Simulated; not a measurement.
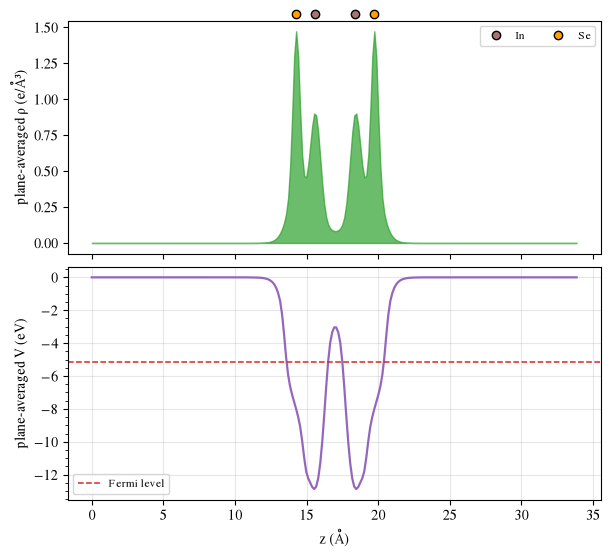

InSe (slab). Plane average of the electrostatic potential energy of an electron and of the valence electron density across the slab. Circles mark the heights of the atoms.

Changed on purpose from its base cell (biaxial strain -0.020, atoms relaxed).

The calculation used DFT PBE+D3(BJ), scalar-relativistic, plane waves, PAW.

In a PAW calculation such maps are meaningful between the atoms, not at the nuclei.

Question: How far above the Fermi level of the calculation is the vacuum level?

Answer: 5.1 eV. The slab has a gap, so the Fermi level lies inside it and this isn't a work function in the metallic sense.

Question: How thick is the slab, and how wide the vacuum?

Answer: The outermost nuclei are 5.5 Å apart, in 4 atomic planes; the empty part of the cell is 28.5 Å wide.

Cost: the PBE+D3(BJ) relaxation behind this (4 atoms in its input) needed 2 min on 2 threads of Intel Xeon Platinum 8259CL (Skylake/Cascade Lake), with a peak memory of 0.84 GiB. The host was shared, so the time is rough. The program was a development build.
